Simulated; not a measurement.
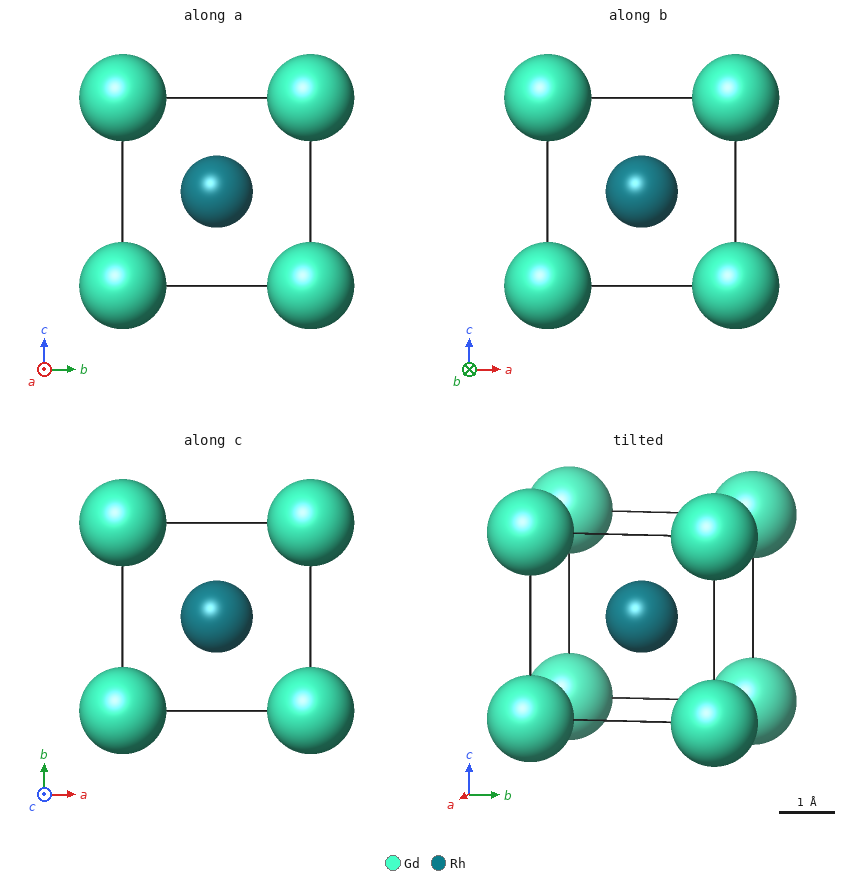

The structure above is drawn in spheres-only style and viewed along the a axis, along the b axis, along the c axis and slightly off an axis. One conventional unit cell is outlined, and atoms on its boundary appear in each equivalent place.

Lattice parameters: a = 3.435 Å, b = 3.435 Å, c = 3.435 Å, α = 90.00°, β = 90.00°, γ = 90.00°.

Question: Express the structure as a table of Wyckoff sites.

Answer: Space group Pm-3m (No. 221).
```csv
atom,site,x,y,z
Gd,1a,0.0000,0.0000,0.0000
Rh,1b,0.5000,0.5000,0.5000
```

The model was built from a structure type known for this compound. Earlier steps of the study may have refined or changed the cell and positions. A calculation with the program used it as input.

Cost: the PBE+U single point behind this (2 atoms in its input) took 3 s of wall time on 4 threads of Intel Xeon Platinum 8375C (Ice Lake), with a peak memory of 0.42 GiB. The host was shared, so the time is rough. The program was a development build.
